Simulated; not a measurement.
## Two runs on WS2

System: WS2 (Fm-3m, 3 atoms in the cell).
Method of run 1: DFT PBE, scalar-relativistic, plane waves, PAW, spin-polarised.

The structure was made by a generator, so it may or may not be a known phase. Text and figures count atoms from 1; the logs count them from 0 in places.

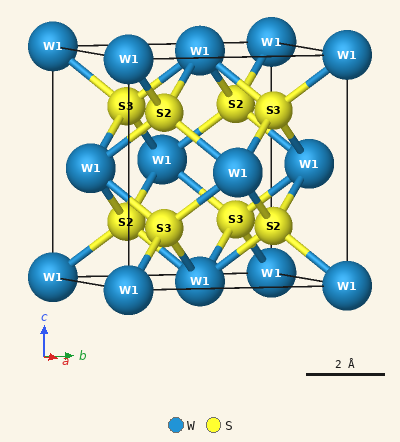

Fig. 1: The structure as given in the input (ball-and-stick view of the cell 4 times as large as that of the calculation, set on its symmetry axes, seen at an oblique angle; atoms are numbered from 1 in the order of the input).

**Input, run 1**
```yaml
crystal:
  lattice:
    - [0.0, 2.97656855, 2.97656855]
    - [2.97656855, 0.0, 2.97656855]
    - [2.97656855, 2.97656855, 0.0]
  atoms:
    - { symbol: W, position: [0.0, 0.0, 0.0] }
    - { symbol: S, position: [0.25, 0.25, 0.25] }
    - { symbol: S, position: [0.75, 0.75, 0.75] }
basis:
  ecutwfc: 420
kpoints:
  mp_grid: { grid: [6, 6, 6] }
hamiltonian:
  xc: pbe
scf:
  occupations: { method: gaussian, width: 0.1 }
  lower_state_search: "off"
output:
  forces: true
  stress: true
  eigenvalues: true
  populations: true
magnetization:
  spin_polarized: true
```

Command:
```bash
dft run input.yaml --threads 1 --pin off --max-ram 2048MiB --backend cpu --events-out ev --progress --plain --runs-dir out
```

Hardware: 1 thread of Arm Neoverse V2, 24 GiB of memory available, shared host.

**Output, shortened to warnings, some set-up lines, iterations and results (run 1)**
```
Basis set: ecut = 420 eV, 965 PW (Γ), exchange–correlation on 60×60×60 points (8 copies of the dense FFT grid, shifted against one another)
Symmetry: 48 space group operations
k-points: 16 of 216
Initial density: superposition of atomic densities (chi_scale 0.1, normalization cell, long waves kept (reshape's long-wave potential 0.00 eV rms))
[...]
SCF iter   1: F=—  HF=-12187.786581 eV  |F-HF|=—  |Δ(HF+E_count)|=         —  Δρ=4.80e-2 (↑4.25e-2 ↓4.80e-2)  dr2=5.97e-1  dr2_m=8.28e-1  M=2.536 μB ∫|m|=2.536 μB  …
SCF iter   2: F=—  HF=-12189.156145 eV  |F-HF|=—  |Δ(HF+E_count)|=         —  Δρ=2.41e-2 (↑2.23e-2 ↓2.41e-2)  dr2=9.15e-1  dr2_m=3.85e-2  M=1.928 μB ∫|m|=1.937 μB  β_m=0.30  …
SCF iter   3: F=—  HF=-12189.064402 eV  |F-HF|=—  |Δ(HF+E_count)|=   9.17e-2  Δρ=1.67e-2 (↑1.56e-2 ↓1.67e-2)  dr2=3.40e-1  dr2_m=2.21e-2  M=1.880 μB ∫|m|=1.903 μB  β_m=0.54  …
SCF iter   4: F=—  HF=-12189.044289 eV  |F-HF|=—  |Δ(HF+E_count)|=   2.01e-2  Δρ=5.88e-3 (↑5.62e-3 ↓5.88e-3)  dr2=5.98e-2  dr2_m=3.00e-3  M=1.793 μB ∫|m|=1.881 μB  β_m=0.77  …
SCF iter   5: F=—  HF=-12189.038048 eV  |F-HF|=—  |Δ(HF+E_count)|=   6.24e-3  Δρ=1.52e-3 (↑1.52e-3 ↓1.32e-3)  dr2=6.14e-3  dr2_m=1.55e-4  M=1.780 μB ∫|m|=1.906 μB  β_m=0.88  …
SCF iter   6: F=—  HF=-12189.041108 eV  |F-HF|=—  |Δ(HF+E_count)|=   3.06e-3  Δρ=6.29e-4 (↑5.73e-4 ↓6.29e-4)  dr2=1.25e-3  dr2_m=2.84e-5  M=1.783 μB ∫|m|=1.910 μB  β_m=0.93  …
SCF iter   7: F=—  HF=-12189.041624 eV  |F-HF|=—  |Δ(HF+E_count)|=   5.16e-4  Δρ=1.83e-4 (↑1.49e-4 ↓1.83e-4)  dr2=5.25e-5  dr2_m=4.21e-6  M=1.782 μB ∫|m|=1.909 μB  β_m=0.96  …
SCF iter   8: F=—  HF=-12189.041746 eV  |F-HF|=—  |Δ(HF+E_count)|=   1.22e-4  Δρ=4.12e-5 (↑4.12e-5 ↓2.57e-5)  dr2=2.53e-6  dr2_m=1.49e-7  M=1.781 μB ∫|m|=1.907 μB  β_m=0.98  …
SCF iter   9: F=-12189.041752 eV  HF=-12189.041752 eV  |F-HF|=1.85e-7  |Δ(HF+E_count)|=   5.69e-6  Δρ=4.97e-6 (↑4.97e-6 ↓4.68e-6)  dr2=2.03e-8  dr2_m=5.29e-9  M=1.781 μB …
SCF iter  10: F=-12189.041752 eV  HF=-12189.041752 eV  |F-HF|=3.59e-9  |Δ(HF+E_count)|=   2.19e-7  Δρ=1.06e-6 (↑7.85e-7 ↓1.06e-6)  dr2=4.70e-10  dr2_m=2.76e-10  M=1.781 μB …
SCF 1 converged in 10 iterations: F = -12189.041752 eV  dr2 = 4.70e-10
SCF converged after 10 iterations
Magnetization: 1.7811 μB (13.8905 up, 12.1095 down)
Absolute magnetization: 1.9080 μB (∫|ρ↑−ρ↓|, with the PAW one-centre terms)
Spin contamination: 0.0170 ħ² per cell (⟨S²⟩ above its minimum at these occupations)
Per-site moments (μB) at R_I (Å): [(1.1835144886639213, 1.0633358919173972), (-0.002670882556359837, 1.0633358919173972), (-0.002670882556359839, 1.0633358919173972)]
Free energy (F): -12189.041752 eV
Harris-Foulkes:  -12189.041752 eV  (|F-HF|=3.59e-9)
Internal energy: -12189.034853 eV  (E = F + TS)
E sigma→0 (E₀):  -12189.038303 eV
Entropy (-TS):   -0.006899 eV (-2.300 meV/atom)
Fermi energy:    12.186783 eV
--- Per-component energies (eV) ---
  E_band       = -170.104538
  E_kinetic    = 663.711575
  E_local      = -1217.017624  (includes V_loc(G=0)·N_el)
  E_nonlocal   = 58.426109
  E_hartree    = 436.653985
  E_xc         = -460.719366
  E_vxc        = -413.250039  (∫ρ·V_xc dr)
  E_paw        = -9763.257643  (= ΣΔE_a)
  E_vpaw       = -135.282318  (= ΣTr[D̂ρ^β])
  E_aug_tail   = -0.000043  (compensation charges beyond the density's cutoff)
  E_ewald      = -1906.831846
  E_smearing   = -0.006899  (= −TS)
  E_closure    = -0.000000  (closes the sum)
  Σ components = -12189.041752   (vs F -12189.041752, Δ=0.00e0)
--- Forces (eV/Å), atoms counted from 1 ---
  atom   1  W     -0.00000000     0.00000000     0.00000000
  atom   2  S     -0.00000000    -0.00000000     0.00000000
  atom   3  S      0.00000000    -0.00000000    -0.00000000
  max |Σ_I F_I| component: 3.70e-17 eV/Å
--- Stress (GPa, compression-positive) ---
       -1.679440      -0.000000       0.000000
       -0.000000      -1.679440       0.000000
        0.000000       0.000000      -1.679440
  P = ⅓ Tr σ = -1.6794 GPa (-16.794 kbar)
--- Löwdin populations: 3 sites ---
  site symbol       q [e]    m [muB]
     0      W     13.3796     1.7824
     1      S      6.1994    -0.0316
     2      S      6.1994    -0.0316
  spilling = 0.008521 (of n_electrons = 26.000000)
```

Run 2 used a changed input.

**The two runs side by side**

```tsv
quantity	run 1	run 2
outcome	converged	converged
free energy per atom (eV)	−4063.0139	−4062.9565
energy per atom, smearing taken to zero (eV)	−4063.0128	−4062.9530
gap on the mesh (eV)	0.00	0.00
net moment of the cell (μB)	1.78	–
absolute moment of the cell (μB)	1.91	–
pressure (GPa)	−1.68	−5.71
largest force (eV/Å)	0.000	0.000
SCF iterations	10	7
irreducible k-points	16	16
plane waves at Γ	965	965
wall time (shared host)	2.5 s	0.98 s
```

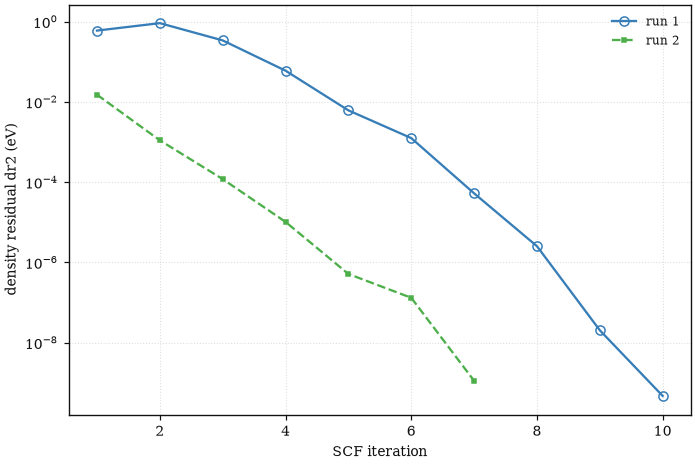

Fig. 2: Convergence of the two runs: density residual dr2 against the SCF iteration. Run 1 takes 10 iterations in all, and run 2 takes 7.

Which change of the input explains these differences?

The change (lines with − go, lines with + come):
```diff
-  populations: true
-magnetization:
-  spin_polarized: true
```

With the same functional and potentials, run 2 lies 57.4 meV per atom higher. The pressure goes from −1.68 to −5.71 GPa. The SCF takes 7 iterations against 10. The two runs start from different initial densities, which also moves the count.

**Output, shortened to warnings, some set-up lines, iterations and results (run 2)**
```
Basis set: ecut = 420 eV, 965 PW (Γ), exchange–correlation on 60×60×60 points (8 copies of the dense FFT grid, shifted against one another)
Symmetry: 48 space group operations
k-points: 16 of 216
Initial density: superposition of atomic densities (neutral atoms: chi_scale 0, normalization atom), corrected by the library's trained network
[...]
SCF iter   1: F=—  HF=-12188.865458 eV  |F-HF|=—  |Δ(HF+E_count)|=         —  Δρ=6.66e-3  dr2=1.51e-2  ethr=1.77e-3  ⟨swp⟩=5.3  Hψ=1490  notcnv=0
SCF iter   2: F=—  HF=-12188.869116 eV  |F-HF|=—  |Δ(HF+E_count)|=   3.66e-3  Δρ=1.54e-3  dr2=1.10e-3  ethr=5.80e-5  ⟨swp⟩=2.2  Hψ=516  notcnv=0
SCF iter   3: F=—  HF=-12188.869568 eV  |F-HF|=—  |Δ(HF+E_count)|=   4.52e-4  Δρ=4.60e-4  dr2=1.19e-4  ethr=4.22e-6  ⟨swp⟩=2.3  Hψ=403  notcnv=0
SCF iter   4: F=—  HF=-12188.869565 eV  |F-HF|=—  |Δ(HF+E_count)|=   2.96e-6  Δρ=1.28e-4  dr2=1.02e-5  ethr=4.58e-7  ⟨swp⟩=2.8  Hψ=495  notcnv=0
SCF iter   5: F=—  HF=-12188.869548 eV  |F-HF|=—  |Δ(HF+E_count)|=   1.68e-5  Δρ=3.27e-5  dr2=5.14e-7  ethr=3.92e-8  ⟨swp⟩=2.8  Hψ=503  notcnv=0
SCF iter   6: F=—  HF=-12188.869548 eV  |F-HF|=—  |Δ(HF+E_count)|=   1.88e-7  Δρ=1.12e-5  dr2=1.31e-7  ethr=3.85e-10  ⟨swp⟩=6.2  Hψ=1257  notcnv=0
SCF iter   7: F=-12188.869548 eV  HF=-12188.869548 eV  |F-HF|=1.92e-9  |Δ(HF+E_count)|=   1.72e-8  Δρ=1.78e-6  dr2=1.12e-9  ethr=3.85e-10  ⟨swp⟩=4.8  Hψ=926  notcnv=0
SCF 1 converged in 7 iterations: F = -12188.869548 eV  dr2 = 1.12e-9
SCF converged after 7 iterations
Free energy (F): -12188.869548 eV
Harris-Foulkes:  -12188.869548 eV  (|F-HF|=1.92e-9)
Internal energy: -12188.848500 eV  (E = F + TS)
E sigma→0 (E₀):  -12188.859024 eV
Entropy (-TS):   -0.021048 eV (-7.016 meV/atom)
Fermi energy:    12.032078 eV
--- Per-component energies (eV) ---
  E_band       = -170.173002
  E_kinetic    = 661.895320
  E_local      = -1215.713338  (includes V_loc(G=0)·N_el)
  E_nonlocal   = 58.500818
  E_hartree    = 436.100669
  E_xc         = -459.702065
  E_vxc        = -411.960932  (∫ρ·V_xc dr)
  E_paw        = -9763.098015  (= ΣΔE_a)
  E_vpaw       = -135.095904  (= ΣTr[D̂ρ^β])
  E_aug_tail   = -0.000043  (compensation charges beyond the density's cutoff)
  E_ewald      = -1906.831846
  E_smearing   = -0.021048  (= −TS)
  E_closure    = 0.000000  (closes the sum)
  Σ components = -12188.869548   (vs F -12188.869548, Δ=0.00e0)
--- Forces (eV/Å), atoms counted from 1 ---
  atom   1  W     -0.00000000     0.00000000    -0.00000000
  atom   2  S      0.00000000     0.00000000     0.00000000
  atom   3  S      0.00000000     0.00000000    -0.00000000
  max |Σ_I F_I| component: 3.70e-17 eV/Å
--- Stress (GPa, compression-positive) ---
       -5.710054      -0.000000       0.000000
       -0.000000      -5.710054      -0.000000
       -0.000000      -0.000000      -5.710054
  P = ⅓ Tr σ = -5.7101 GPa (-57.101 kbar)
```

For both runs: Spin–orbit coupling is left out, which matters for W. For run 1: Warnings: spin is on but no starting moments are given. For run 2: The cell is under a tension of 5.7 GPa at this level, so it is not at its volume of zero pressure.
